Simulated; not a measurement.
## Si on Nb(100): change of the work function

Wanted: Δφ(θ) for Si/Nb(100), starting from the hollow site.

Method: plane-wave DFT, RPBE, built-in PAW.

## 1. Set-up

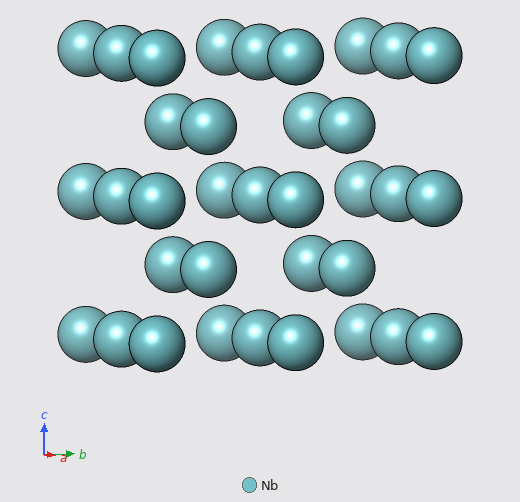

The cell as given, from the side, with the c axis up (niobium teal). 2×2×1 cells are drawn. Some periodic images of atoms are drawn too.

The cell holds 5 atoms: 5 Nb. Cell: a = 3.300 Å, b = 3.300 Å, c = 24.600 Å, α = 90.0°, β = 90.0°, γ = 90.0°. Vacuum lies along c.

## 2. The clean slab

The bare slab comes first, as the zero from which every change is counted. The two lowest layers are held at bulk places and the upper ones relax. The dipole correction removes the false field that a one-sided slab makes across the periodic vacuum, so each face gets a flat vacuum level of its own.

input.yaml

```yaml
crystal:
  lattice:
    - [3.3, 0.0, 0.0]
    - [0.0, 3.3, 0.0]
    - [0.0, 0.0, 24.6]
  atoms:
    - { symbol: Nb, position: [0.0, 0.0, 0.3658536585] }
    - { symbol: Nb, position: [0.5, 0.5, 0.4329268293] }
    - { symbol: Nb, position: [0.0, 0.0, 0.5] }
    - { symbol: Nb, position: [0.5, 0.5, 0.5670731707] }
    - { symbol: Nb, position: [0.0, 0.0, 0.6341463415] }
kpoints:
  mp_grid: { grid: [9, 9, 1] }
hamiltonian:
  xc: rpbe
scf:
  occupations: { method: fermi_dirac, width: 0.1 }
  convergence: { dr2_threshold: 1.0e-08 }
efield:
  axis: 3
  dipole_correction: true
  ramp_position: 0.97
  ramp_width: 0.06
relax:
  f_tol: 0.02
  max_steps: 60
  constraints: [{ sites: [0, 1] }]
output:
  write_potential: true
  write_density: true
  volumetric_format: npy
```

The run is started by

```sh
> dft run input.yaml --threads 4 --pin off --max-ram 12288MiB --backend cpu --events-out ev --progress --plain --runs-dir out
```

Numbers of over 12 decimals in the logs are rounded to 6 here.

Log:

```text
Engine: dft, aarch64-unknown-linux-gnu
Pseudopotentials: kind: paw
Pseudopotential: Nb, paw, valence charge 13, recommended cutoff 420 eV (normal), Nb.paw
Functional definition: RPBE
  parameter kappa = 0.804
  parameter beta = 0.066725
  exchange = rpbe_x(kappa = kappa, mu = beta*pi^2/3)
  correlation = pbe_c(beta = beta)
Crystal: 5 atoms, lattice volume = 267.894 Å³
Basis set: ecut = 420 eV, 5307 PW (Γ), exchange–correlation on 48×48×360 points (8 copies of the dense FFT grid, shifted against one another)
Bands: 39, of which v1, the nominal top of the filled ones, is band 33 counted from 1 (32 counted from 0)
Symmetry: 8 space group operations
k-points: 15 of 81
Non-local potential: Nb, projectors of the file, l = 0: 3, l = 1: 2, l = 2: 2, l = 3: 1
PAW form: soft (Blöchl's): semilocal exchange-correlation on the pseudo side does not see the compensation charge
PAW frozen core: Nb, regenerated for the run's functional, and the local potential with it (the file was generated under x = pbe(κ = 0.804, μ = 0.219515), c = pbe(β = 0.066725))
PAW one-centre angular grid: Nb, 590 points (default); XC on 64 Gauss nodes
Initial density: superposition of atomic densities (neutral atoms: chi_scale 0, normalization atom), corrected by the library's trained network
Initial wavefunctions: pseudopotential atomic-orbital guess
Functional: x = rpbe, c = pbe(β = 0.066725)
SCF iter   1: F=—  HF=-22792.905925 eV  |F-HF|=—  |Δ(HF+E_count)|=         —  Δρ=8.30e-3  dr2=2.70e0  ethr=1.77e-3  p=0.000 e·Å  D=1.38e-14 V/Å  ΔV_dip=-0.00 eV  dr2_dipole=4.03e-8  V_vac-E_F(+/−)=3.88/3.88 eV  ⟨swp⟩=8.3  Hψ=2755  notcnv=0
efield: sawtooth ramp at fractional position 0.9700 (set: `efield.ramp_position`, or a place that a band, a saddle search or an elastic batch's reference lends), width 0.0600; the density the first Hamiltonian is built on has a dipole p = 0.000 e·Å; the dipole correction subtracts the counter field D = 1.38e-14 V/Å, which shifts the + side's vacuum level by -0.00 eV against the − side's; the planar-averaged density in the ramp window peaks in size at 1.6e-5 e/Å³
preconditioner: auto → LDOS  [metal: Δε(μ)=0.045 eV  Ē_g=2.901 eV  σ=0.100 eV  W_gap=0.11  n_scr=44 (ndim 8)  ℏωp=11.3 eV  f_vac=0.572  D(μ)=6.71/eV (n_scr^D=44)  β→1.0]
SCF iter   2: F=—  HF=-22792.826196 eV  |F-HF|=—  |Δ(HF+E_count)|=   7.97e-2  Δρ=4.72e-3  dr2=6.27e-1  ethr=1.77e-3  p=-0.000 e·Å  D=-1.79e-5 V/Å  ΔV_dip=0.00 eV  dr2_dipole=2.52e-7  V_vac-E_F(+/−)=3.45/3.45 eV  ⟨swp⟩=2.8  Hψ=796  notcnv=0
SCF iter   3: F=—  HF=-22792.808793 eV  |F-HF|=—  |Δ(HF+E_count)|=   1.74e-2  Δρ=7.10e-4  dr2=3.67e-3  ethr=9.65e-4  p=-0.000 e·Å  D=-1.11e-5 V/Å  ΔV_dip=0.00 eV  dr2_dipole=1.73e-8  V_vac-E_F(+/−)=3.57/3.57 eV  ⟨swp⟩=1.9  Hψ=677  notcnv=0
SCF iter   4: F=—  HF=-22792.810170 eV  |F-HF|=—  |Δ(HF+E_count)|=   1.38e-3  Δρ=3.17e-4  dr2=6.55e-4  ethr=5.64e-6  p=-0.000 e·Å  D=-5.64e-6 V/Å  ΔV_dip=0.00 eV  dr2_dipole=3.20e-10  V_vac-E_F(+/−)=3.55/3.55 eV  ⟨swp⟩=2.2  Hψ=797  notcnv=0
SCF iter   5: F=—  HF=-22792.810185 eV  |F-HF|=—  |Δ(HF+E_count)|=   1.48e-5  Δρ=1.20e-4  dr2=9.95e-5  ethr=1.01e-6  p=-0.000 e·Å  D=-2.92e-6 V/Å  ΔV_dip=0.00 eV  dr2_dipole=9.64e-12  V_vac-E_F(+/−)=3.55/3.55 eV  ⟨swp⟩=2.0  Hψ=787  notcnv=0
SCF iter   6: F=—  HF=-22792.810164 eV  |F-HF|=—  |Δ(HF+E_count)|=   2.12e-5  Δρ=3.87e-5  dr2=2.64e-5  ethr=1.53e-7  p=-0.000 e·Å  D=-1.48e-6 V/Å  ΔV_dip=0.00 eV  dr2_dipole=2.50e-11  V_vac-E_F(+/−)=3.56/3.56 eV  ⟨swp⟩=2.1  Hψ=795  notcnv=0
SCF iter   7: F=—  HF=-22792.810166 eV  |F-HF|=—  |Δ(HF+E_count)|=   2.29e-6  Δρ=1.90e-5  dr2=3.12e-6  ethr=4.06e-8  p=-0.000 e·Å  D=-2.86e-7 V/Å  ΔV_dip=0.00 eV  dr2_dipole=7.11e-13  V_vac-E_F(+/−)=3.57/3.57 eV  ⟨swp⟩=2.1  Hψ=759  notcnv=0
SCF iter   8: F=—  HF=-22792.810250 eV  |F-HF|=—  |Δ(HF+E_count)|=   8.40e-5  Δρ=4.99e-6  dr2=1.90e-7  ethr=4.80e-9  p=-0.000 e·Å  D=-2.91e-8 V/Å  ΔV_dip=0.00 eV  dr2_dipole=9.35e-16  V_vac-E_F(+/−)=3.57/3.57 eV  ⟨swp⟩=2.1  Hψ=804  notcnv=0
SCF iter   9: F=—  HF=-22792.810250 eV  |F-HF|=—  |Δ(HF+E_count)|=   1.00e-7  Δρ=2.22e-6  dr2=4.04e-8  ethr=2.92e-10  p=-0.000 e·Å  D=-2.55e-9 V/Å  ΔV_dip=0.00 eV  dr2_dipole=7.70e-14  V_vac-E_F(+/−)=3.57/3.57 eV  ⟨swp⟩=3.0  Hψ=1209  notcnv=0
SCF iter  10: F=-22792.810250 eV  HF=-22792.810250 eV  |F-HF|=1.71e-9  |Δ(HF+E_count)|=   1.35e-8  Δρ=6.09e-7  dr2=1.41e-9  ethr=1.54e-11  p=0.000 e·Å  D=4.11e-9 V/Å  ΔV_dip=-0.00 eV  dr2_dipole=7.63e-16  V_vac-E_F(+/−)=3.57/3.57 eV  ⟨swp⟩=10.0  Hψ=4186  notcnv=0
SCF 1 converged in 10 iterations: F = -22792.810250 eV  dr2 = 1.41e-9
  greatest PAW one-centre occupation: 0.999 electrons in one spin orbital (limit 2), on the Nb atom at site 1 (counted from 0), in its partial waves of l = 0
relax step   1: F+E_penalty+E_count = -22792.81025019 eV  Δ(F+E_penalty+E_count) = +0.000e0 eV  max|allowed force component| = 1.229e0 eV/Å  Δτ_max = 0.0000 Å  (10 SCF iters, accepted)
Initial density: handed on by an earlier stage of this run
Initial wavefunctions: those handed on with the density
SCF iter   1: F=—  HF=-22793.078883 eV  |F-HF|=—  |Δ(HF+E_count)|=         —  Δρ=1.69e-2  dr2=7.81e0  ethr=3.10e-3  p=-0.000 e·Å  D=-3.97e-8 V/Å  ΔV_dip=0.00 eV  dr2_dipole=1.69e0  V_vac-E_F(+/−)=3.65/3.65 eV  ⟨swp⟩=5.6  Hψ=1525  notcnv=0
efield: sawtooth ramp at fractional position 0.9700 (set: `efield.ramp_position`, or a place that a band, a saddle search or an elastic batch's reference lends), width 0.0600; the density the first Hamiltonian is built on has a dipole p = -0.000 e·Å; the dipole correction subtracts the counter field D = -3.97e-8 V/Å, which shifts the + side's vacuum level by +0.00 eV against the − side's; the planar-averaged density in the ramp window peaks in size at 3.0e-7 e/Å³
preconditioner: auto → LDOS  [metal: Δε(μ)=0.052 eV  Ē_g=2.893 eV  σ=0.100 eV  W_gap=0.13  n_scr=44 (ndim 8)  ℏωp=11.3 eV  f_vac=0.570  D(μ)=6.86/eV (n_scr^D=44)  β→1.0]
SCF iter   2: F=—  HF=-22792.871157 eV  |F-HF|=—  |Δ(HF+E_count)|=   2.08e-1  Δρ=6.61e-3  dr2=7.31e-1  ethr=3.10e-3  p=0.003 e·Å  D=2.17e-3 V/Å  ΔV_dip=-0.05 eV  dr2_dipole=9.91e-2  V_vac-E_F(+/−)=3.59/3.64 eV  ⟨swp⟩=2.3  Hψ=846  notcnv=0
SCF iter   3: F=—  HF=-22792.845645 eV  |F-HF|=—  |Δ(HF+E_count)|=   2.55e-2  Δρ=2.95e-3  dr2=1.23e-1  ethr=1.12e-3  p=0.004 e·Å  D=2.85e-3 V/Å  ΔV_dip=-0.07 eV  dr2_dipole=6.28e-3  V_vac-E_F(+/−)=3.53/3.60 eV  ⟨swp⟩=2.2  Hψ=832  notcnv=0
[...]
SCF iter   3: F=—  HF=-22792.918287 eV  |F-HF|=—  |Δ(HF+E_count)|=   1.94e-2  Δρ=1.23e-3  dr2=3.64e-2  ethr=8.07e-4  p=0.011 e·Å  D=7.77e-3 V/Å  ΔV_dip=-0.19 eV  dr2_dipole=4.87e-3  V_vac-E_F(+/−)=3.38/3.57 eV  ⟨swp⟩=2.0  Hψ=722  notcnv=0
SCF iter   4: F=—  HF=-22792.916756 eV  |F-HF|=—  |Δ(HF+E_count)|=   1.53e-3  Δρ=2.11e-4  dr2=3.97e-4  ethr=5.59e-5  p=0.010 e·Å  D=7.02e-3 V/Å  ΔV_dip=-0.17 eV  dr2_dipole=7.02e-6  V_vac-E_F(+/−)=3.40/3.58 eV  ⟨swp⟩=2.0  Hψ=681  notcnv=0
SCF iter   5: F=—  HF=-22792.916615 eV  |F-HF|=—  |Δ(HF+E_count)|=   1.41e-4  Δρ=7.66e-5  dr2=5.22e-5  ethr=6.11e-7  p=0.009 e·Å  D=6.10e-3 V/Å  ΔV_dip=-0.15 eV  dr2_dipole=1.07e-6  V_vac-E_F(+/−)=3.43/3.58 eV  ⟨swp⟩=3.0  Hψ=935  notcnv=0
SCF iter   6: F=—  HF=-22792.916590 eV  |F-HF|=—  |Δ(HF+E_count)|=   2.56e-5  Δρ=2.85e-5  dr2=8.76e-6  ethr=8.03e-8  p=0.008 e·Å  D=5.46e-3 V/Å  ΔV_dip=-0.13 eV  dr2_dipole=1.89e-6  V_vac-E_F(+/−)=3.44/3.58 eV  ⟨swp⟩=2.2  Hψ=841  notcnv=0
SCF iter   7: F=—  HF=-22792.916673 eV  |F-HF|=—  |Δ(HF+E_count)|=   8.30e-5  Δρ=1.36e-5  dr2=2.20e-6  ethr=1.35e-8  p=0.008 e·Å  D=5.12e-3 V/Å  ΔV_dip=-0.13 eV  dr2_dipole=5.38e-7  V_vac-E_F(+/−)=3.45/3.58 eV  ⟨swp⟩=2.7  Hψ=1126  notcnv=0
SCF iter   8: F=—  HF=-22792.916673 eV  |F-HF|=—  |Δ(HF+E_count)|=   4.82e-8  Δρ=3.66e-6  dr2=7.20e-8  ethr=3.38e-9  p=0.008 e·Å  D=5.08e-3 V/Å  ΔV_dip=-0.12 eV  dr2_dipole=5.91e-9  V_vac-E_F(+/−)=3.45/3.58 eV  ⟨swp⟩=2.3  Hψ=874  notcnv=0
SCF iter   9: F=-22792.916673 eV  HF=-22792.916673 eV  |F-HF|=2.33e-9  |Δ(HF+E_count)|=   6.42e-8  Δρ=1.03e-6  dr2=7.98e-9  ethr=1.54e-11  p=0.007 e·Å  D=5.06e-3 V/Å  ΔV_dip=-0.12 eV  dr2_dipole=6.54e-10  V_vac-E_F(+/−)=3.45/3.58 eV  ⟨swp⟩=10.5  Hψ=4392  notcnv=0
SCF 3 converged in 9 iterations: F = -22792.916673 eV  dr2 = 7.98e-9
relax step   3: F+E_penalty+E_count = -22792.91667264 eV  Δ(F+E_penalty+E_count) = -7.949e-2 eV  max|allowed force component| = 4.249e-2 eV/Å  Δτ_max = 0.1192 Å  (9 SCF iters, accepted)
SCF iter   1: F=—  HF=-22792.917157 eV  |F-HF|=—  |Δ(HF+E_count)|=         —  Δρ=6.67e-4  dr2=1.54e-2  ethr=3.00e-4  p=0.007 e·Å  D=5.06e-3 V/Å  ΔV_dip=-0.12 eV  dr2_dipole=3.60e-3  V_vac-E_F(+/−)=3.45/3.58 eV  ⟨swp⟩=1.4  Hψ=831  notcnv=0
efield: sawtooth ramp at fractional position 0.9700 (set: `efield.ramp_position`, or a place that a band, a saddle search or an elastic batch's reference lends), width 0.0600; the density the first Hamiltonian is built on has a dipole p = 0.007 e·Å; the dipole correction subtracts the counter field D = 5.06e-3 V/Å, which shifts the + side's vacuum level by -0.12 eV against the − side's; the planar-averaged density in the ramp window peaks in size at 7.5e-7 e/Å³
preconditioner: auto → LDOS  [metal: Δε(μ)=0.038 eV  Ē_g=2.865 eV  σ=0.100 eV  W_gap=0.10  n_scr=44 (ndim 8)  ℏωp=11.3 eV  f_vac=0.573  D(μ)=6.67/eV (n_scr^D=44)  β→1.0]
SCF iter   2: F=—  HF=-22792.916873 eV  |F-HF|=—  |Δ(HF+E_count)|=   2.85e-4  Δρ=2.31e-4  dr2=1.11e-3  ethr=2.37e-5  p=0.007 e·Å  D=4.95e-3 V/Å  ΔV_dip=-0.12 eV  dr2_dipole=6.23e-5  V_vac-E_F(+/−)=3.46/3.58 eV  ⟨swp⟩=1.0  Hψ=705  notcnv=0
SCF iter   3: F=—  HF=-22792.916845 eV  |F-HF|=—  |Δ(HF+E_count)|=   2.81e-5  Δρ=9.70e-5  dr2=1.69e-4  ethr=1.70e-6  p=0.007 e·Å  D=5.04e-3 V/Å  ΔV_dip=-0.12 eV  dr2_dipole=5.15e-6  V_vac-E_F(+/−)=3.45/3.58 eV  ⟨swp⟩=2.0  Hψ=692  notcnv=0
SCF iter   4: F=—  HF=-22792.916839 eV  |F-HF|=—  |Δ(HF+E_count)|=   5.66e-6  Δρ=1.95e-5  dr2=6.21e-6  ethr=2.59e-7  p=0.008 e·Å  D=5.09e-3 V/Å  ΔV_dip=-0.13 eV  dr2_dipole=1.85e-7  V_vac-E_F(+/−)=3.45/3.58 eV  ⟨swp⟩=2.1  Hψ=712  notcnv=0
SCF iter   5: F=—  HF=-22792.916889 eV  |F-HF|=—  |Δ(HF+E_count)|=   4.96e-5  Δρ=7.71e-6  dr2=1.00e-6  ethr=9.55e-9  p=0.008 e·Å  D=5.14e-3 V/Å  ΔV_dip=-0.13 eV  dr2_dipole=2.01e-8  V_vac-E_F(+/−)=3.45/3.58 eV  ⟨swp⟩=2.0  Hψ=791  notcnv=0
SCF iter   6: F=—  HF=-22792.916889 eV  |F-HF|=—  |Δ(HF+E_count)|=   1.19e-8  Δρ=2.64e-6  dr2=5.98e-8  ethr=1.54e-9  p=0.008 e·Å  D=5.18e-3 V/Å  ΔV_dip=-0.13 eV  dr2_dipole=1.70e-8  V_vac-E_F(+/−)=3.45/3.58 eV  ⟨swp⟩=2.0  Hψ=679  notcnv=0
SCF iter   7: F=-22792.916889 eV  HF=-22792.916889 eV  |F-HF|=4.22e-10  |Δ(HF+E_count)|=   1.26e-9  Δρ=6.28e-7  dr2=3.15e-9  ethr=1.54e-11  p=0.008 e·Å  D=5.20e-3 V/Å  ΔV_dip=-0.13 eV  dr2_dipole=3.49e-11  V_vac-E_F(+/−)=3.45/3.58 eV  ⟨swp⟩=10.5  Hψ=4371  notcnv=0
SCF 4 converged in 7 iterations: F = -22792.916889 eV  dr2 = 3.15e-9
relax step   4: F+E_penalty+E_count = -22792.91688873 eV  Δ(F+E_penalty+E_count) = -2.161e-4 eV  max|allowed force component| = 1.310e-3 eV/Å  Δτ_max = 0.0070 Å  (7 SCF iters, accepted)
NSCF: frozen V_eff on 15 k-points
the band table was solved once a step of the walk had ended and its energy, with any forces and stress, was formed, with the checks that follow a solve (2551 applications of the Hamiltonian). They found nothing against the state; the energy, forces and stress were not computed again (output.eigenvalues in the input reference)
WARN: The output density's exchange-correlation potential varies sharply where the density is thin. Do not read a vacuum level from v_tot or v_xc, or from such a field of the output density. On a cell that repeats whose density bears no net charge and no dipole along the vacuum's axis use v_es (v_loc + v_h of the components); under efield.dipole_correction with no amplitude use v_es + v_field, which holds any externa [...]
SCF converged after 7 iterations
Free energy (F): -22792.916889 eV
Harris-Foulkes:  -22792.916889 eV  (|F-HF|=4.22e-10)
Internal energy: -22792.697916 eV  (E = F + TS)
E sigma→0 (E₀):  -22792.807402 eV
Entropy (-TS):   -0.218973 eV (-43.795 meV/atom)
Fermi energy:    3.877539 eV
Dipole field:    D = 0.005196 V/Å  (p = 0.007692 e·Å, saw-weighted, corrected)
Work function:   Φ+ = 3.4493 eV   Φ− = 3.5772 eV
Levels:          The Fermi level and band energies are counted from a zero that moves with the ramp; work functions are not
--- Per-component energies (eV) ---
  E_band       = -1258.318615
  E_kinetic    = 1965.764785
  E_local      = -67974.173645  (includes V_loc(G=0)·N_el)
  E_nonlocal   = 597.457340
  E_hartree    = 32872.746495
  E_xc         = -874.288557
  E_vxc        = -1058.179509  (∫ρ·V_xc dr)
  E_paw        = -15400.479733  (= ΣΔE_a)
  E_vpaw       = -534.670429  (= ΣTr[D̂ρ^β])
  E_aug_tail   = 0.000035  (compensation charges beyond the density's cutoff)
  E_efield     = 0.000020  (sawtooth field / dipole correction)
  E_vefield    = -0.000240  (∫n·V_field dr)
  E_ewald      = 26020.704986
  E_core_change = -0.429641  (= ΣΔE_core)
  E_smearing   = -0.218973  (= −TS)
  E_closure    = -0.000000  (closes the sum)
  Σ components = -22792.916889   (vs F -22792.916889, Δ=0.00e0)
--- Forces (eV/Å), atoms counted from 1 ---
  atom   1  Nb    -0.00000000     0.00000000     1.09679198
  atom   2  Nb    -0.00000000     0.00000000    -1.09412872
  atom   3  Nb     0.00000000     0.00000000    -0.00052110
  atom   4  Nb     0.00000000     0.00000000    -0.00080978
  atom   5  Nb    -0.00000000     0.00000000    -0.00131046
  max |Σ_I F_I| component: 2.19e-5 eV/Å
--- Band table (eV; the first three rows and the last of 15) ---
  k-point 0: bands = [... 29 lower, 4.0386, 4.0386, 4.0525, 4.1855, 4.2412, 4.2412, 4.6528, 4.7644, ... 2 higher]
  k-point 1: bands = [... 29 lower, 3.6524, 3.8144, 3.9095, 4.0300, 4.2529, 4.3984, 4.4516, 4.7037, ... 2 higher]
  k-point 2: bands = [... 29 lower, 3.2476, 3.2836, 3.6924, 3.8633, 4.0985, 4.1010, 4.9557, 5.2373, ... 2 higher]
  k-point 14: bands = [... 29 lower, 2.8269, 2.8355, 3.8445, 3.9542, 5.7261, 5.7348, 5.9974, 6.0351, ... 2 higher]
--- Relaxed structure (4 steps of the walk, 4 accepted, 0 SCFs on fresh bases) ---
  F+E_penalty+E_count = -22792.91688873 eV   max|allowed force component| = 1.310e-3 eV/Å
  atoms:
    - { symbol: Nb, position: [0.0, 0.0, 0.365854] }
    - { symbol: Nb, position: [0.5, 0.5, 0.432927] }
    - { symbol: Nb, position: [0, 0.0, 0.500977] }
    - { symbol: Nb, position: [0.5, 0.5, 0.570425] }
    - { symbol: Nb, position: [0, 0.0, 0.629986] }
```

Elapsed: 15 s, on 4 threads of Arm Neoverse V1, shared host; peak memory 0.59 GiB.

Relaxation path:

| step | energy less that of the first step (eV) | largest force component (eV/Å) |
| --- | --- | --- |
| 1 | 0.0000 | 1.2287 |
| 2 | -0.0269 | 1.2733 |
| 3 | -0.1064 | 0.0425 |
| 4 | -0.1066 | 0.0013 |

The run keeps the 8 symmetry operations that it works with, so distortions that break them were not tested.

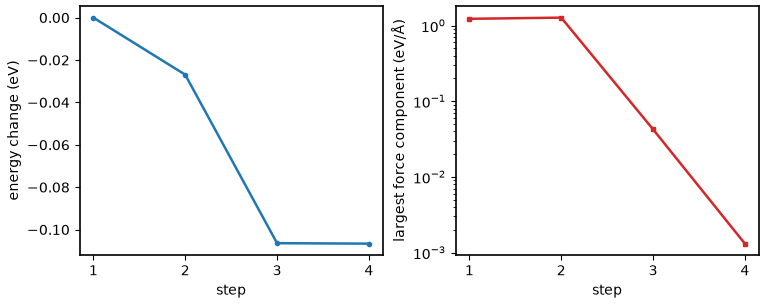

Energy and largest force along the relaxation.

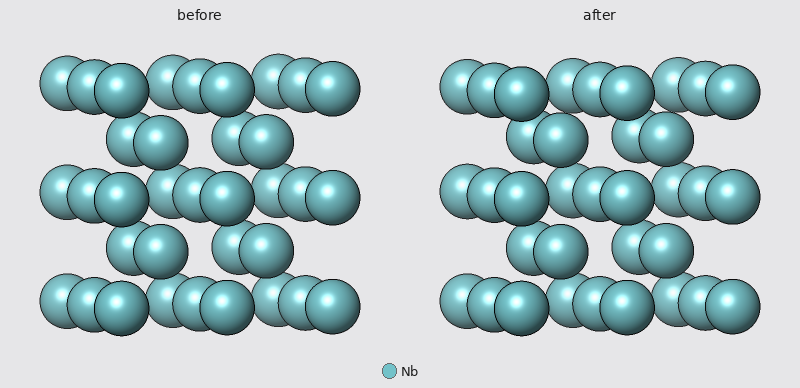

Before and after, at one scale.

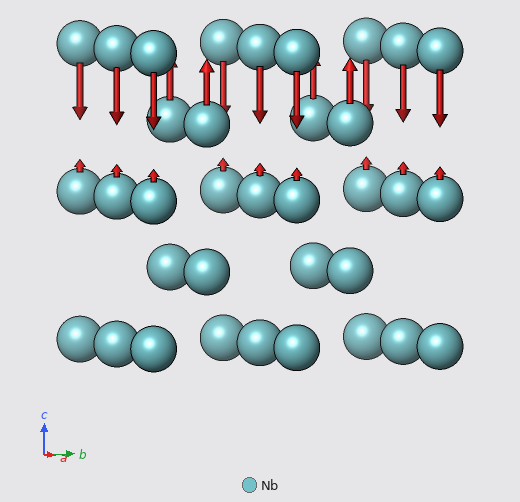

Displacements in the relaxation, exaggerated; the longest in the cell stands for 0.10 Å. 2×2×1 cells are drawn. Some periodic images of atoms are drawn too.

The atoms that moved most (Å):

| atom | dx | dy | dz | length |
| --- | --- | --- | --- | --- |
| Nb5 | 0.000 | 0.000 | -0.102 | 0.102 |
| Nb4 | 0.000 | 0.000 | 0.082 | 0.082 |
| Nb3 | 0.000 | 0.000 | 0.024 | 0.024 |

The relaxed structure:

```cif
data_structure
_symmetry_space_group_name_H-M 'P 1'
_symmetry_Int_Tables_number 1
_cell_length_a 3.3000
_cell_length_b 3.3000
_cell_length_c 24.6000
_cell_angle_alpha 90.000
_cell_angle_beta 90.000
_cell_angle_gamma 90.000
_cell_volume 267.89
loop_
_atom_site_label
_atom_site_type_symbol
_atom_site_fract_x
_atom_site_fract_y
_atom_site_fract_z
_atom_site_occupancy
Nb1 Nb 0.00000 0.00000 0.36585 1
Nb2 Nb 0.50000 0.50000 0.43293 1
Nb3 Nb 0.00000 0.00000 0.50098 1
Nb4 Nb 0.50000 0.50000 0.57042 1
Nb5 Nb 0.00000 0.00000 0.62999 1
```

Numbers from this step:

| Property | Result |
| --- | --- |
| energy at zero smearing | -22792.8074 eV |
| work function, upper face | 3.449 eV |
| work function, lower face | 3.577 eV |
| dipole along the normal | 0.007692 e·Å |
| step between the vacuum levels | -0.1278 eV |

Running mean over 1.65 Å of the planar mean; the ramp of the sawtooth is left out. The electron's electrostatic potential energy less the Fermi level by z:

```csv
z (Å),electron's electrostatic potential energy less the Fermi level (eV)
4,3.58
5,3.56
6,3.46
7,2.71
8,-2.93
9,-10.7
10,-11.1
11,-10.9
12,-11.0
13,-10.6
14,-11.4
15,-12.8
16,-8.00
17,1.08
18,3.16
19,3.41
20,3.44
21,3.45
```

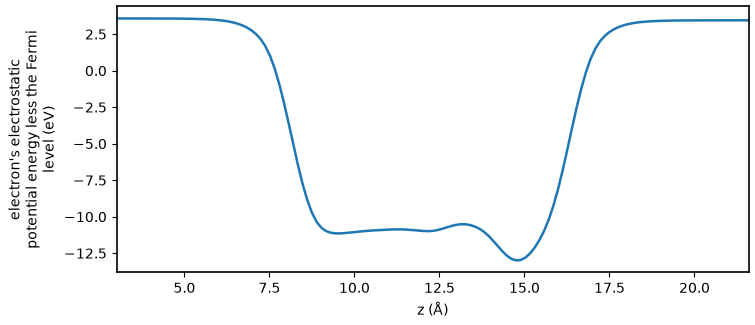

Electron's electrostatic potential energy less the Fermi level, plotted against z.

The relaxation took 4 steps and lowered the energy by 0.11 eV; the largest force on the free atoms ends at 0.0013 eV/Å.

The work function of the upper face is 3.45 eV.

(Continued in part 2 of 6.)

[Logs are printed without paths, hosts, clocks, repeated set-up lines and the standing remarks that a program may print on its own settings, such as how far it seeks lower states.]

[Hosts, paths, dates, database ids (printed as entryN), source tags and the programs' standing remarks are cut or masked in the printed files.]

[Maps of the electrostatic potential energy from the program leave out the sawtooth potential of an applied field or a dipole correction, so their vacuum need not be flat; planar profiles and work functions include it.]
